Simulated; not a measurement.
# Cs$_{2}$TiBr$_{6}$: what the fields show

```
Cs Ti Br
1.0
    10.82957    0.00000    0.00000
     0.00000   10.82957    0.00000
     0.00000    0.00000   10.82957
Cs Ti Br
8 4 24
Direct
  0.25000 0.25000 0.25000
  0.75000 0.75000 0.25000
  0.75000 0.25000 0.75000
  0.25000 0.75000 0.75000
  0.75000 0.25000 0.25000
  0.25000 0.75000 0.25000
  0.25000 0.25000 0.75000
  0.75000 0.75000 0.75000
  0.00000 0.00000 0.00000
  0.50000 0.50000 0.00000
  0.50000 0.00000 0.50000
  0.00000 0.50000 0.50000
  0.76694 0.00000 0.00000
  0.26694 0.50000 0.00000
  0.26694 0.00000 0.50000
  0.76694 0.50000 0.50000
  0.00000 0.23306 0.00000
  0.50000 0.73306 0.00000
  0.50000 0.23306 0.50000
  0.00000 0.73306 0.50000
  0.50000 0.26694 0.00000
  0.00000 0.76694 0.00000
  0.00000 0.26694 0.50000
  0.50000 0.76694 0.50000
  0.23306 0.00000 0.00000
  0.73306 0.50000 0.00000
  0.73306 0.00000 0.50000
  0.23306 0.50000 0.50000
  0.50000 0.00000 0.26694
  0.00000 0.50000 0.26694
  0.00000 0.00000 0.76694
  0.50000 0.50000 0.76694
  0.00000 0.00000 0.23306
  0.50000 0.50000 0.23306
  0.50000 0.00000 0.73306
  0.00000 0.50000 0.73306
```

Space group Fm-3m; started from the vacancy-ordered double perovskite prototype, which need not be the ambient phase; computed without spin polarisation.

Theory: DFT, HSE06, plane waves, PAW.

Core electrons are frozen (PAW), and the valence fields are smoothed inside the atomic spheres.

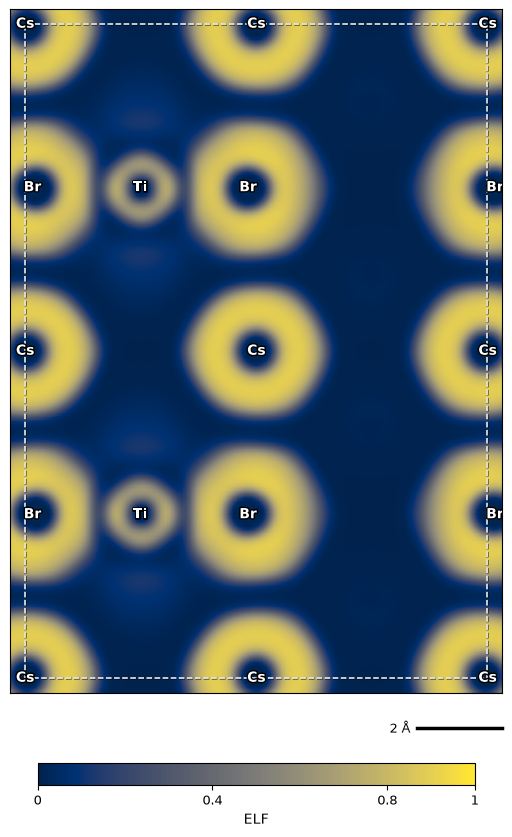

Figure 1. ELF on the (011) plane of the conventional cell.

**Interpret the plot.**

The section cuts through Cs, Ti and Br sites. Ti–Br (2.52 Å): the ELF is about 0.60 at the midpoint. Cs–Br (3.83 Å): the ELF is about 0.05 at the midpoint (a closed-shell, largely ionic contact). The features right at Cs and Ti lie inside the PAW spheres, where the map follows smoothed inner orbitals and isn't to be read closely.

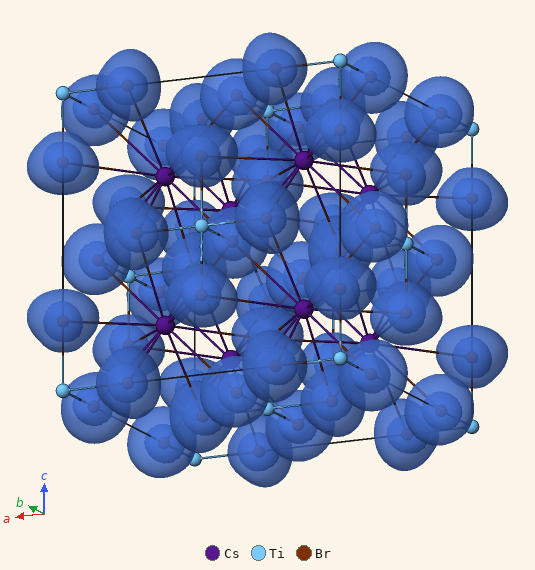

Figure 2. Isosurface of the ELF at 0.8 (blue), seen at an oblique angle. Only the valence region is drawn (cores and ρ < 0.01 e/Å³ removed). Sticks mark near contacts.

**Describe the localisation domains.**

The surface consists of 24 regions wrapped around Br (the valence shell of each), counted in one cell of 36 atoms. Any copies at cell faces, edges or corners count once.

**Does the calculation give a band gap?**

It is gapped, with a Kohn–Sham gap of 2.8 eV at the computed k-points, an upper bound to the gap of this method.

Timing: the HSE06 single point behind this (9 atoms in its input) needed 63 s of wall time on 4 threads of Arm Neoverse V1, with a peak memory of 1.8 GiB. The command was `dft run input.yaml --threads 4 --pin off --max-ram 7372MiB --backend cpu --events-out ev --progress --plain --runs-dir out`. The host was shared, so the time is rough. The program was a development build.
